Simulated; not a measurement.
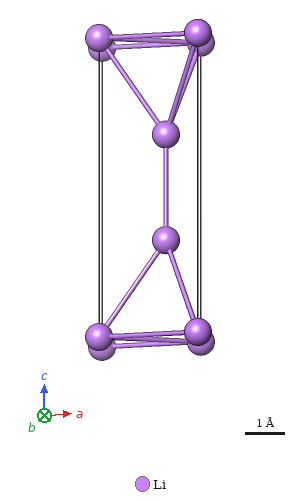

Normal modes of solid Li (a generated structure), space group P-6m2 (No. 187), at the zone centre. A ball-and-stick model of the cell of the calculation, seen from a free direction.

All numbers below come from DFT PBE, scalar-relativistic, plane waves, PAW. Settings: plane-wave cutoff 420 eV; k-point mesh 18 × 18 × 6; occupations fermi dirac; smearing width 0.15 eV; no spin polarisation.

The frequencies depend somewhat on the k-mesh and the smearing.

### Give the spectrum at this point.

The calculation's cell holds 3 atoms, so there are 6 optical modes, in 4 levels. The optical modes span E″ + E′ + A₁′ + A₂″. One level is unstable (imaginary frequency).

```json
{"level": "1", "symmetry": "E″", "frequency (cm⁻¹)": "69i", "activity": "Raman-active"}
{"level": "2", "symmetry": "E′", "frequency (cm⁻¹)": "102", "activity": "infrared- and Raman-active"}
{"level": "3", "symmetry": "A₁′", "frequency (cm⁻¹)": "281", "activity": "Raman-active"}
{"level": "4", "symmetry": "A₂″", "frequency (cm⁻¹)": "284", "activity": "infrared-active"}
```

The crystal is a metal, so free carriers screen the infrared response.

The modes drawn as arrows (one member of each degenerate set):

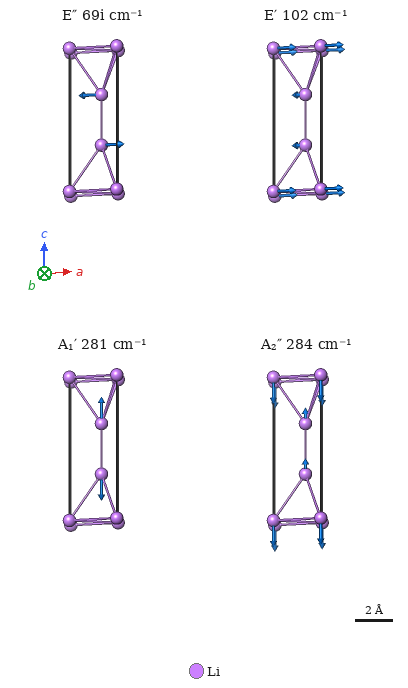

Run time: the PBE phonon run behind this took 5.1 min of wall time on one thread of Arm Neoverse V2, with a peak memory of 1.3 GiB. Command: `dft run input.yaml --threads 1 --pin off --max-ram 3072MiB --backend cpu --events-out ev --progress --plain --runs-dir out`. The host was shared, and the program was a development build.
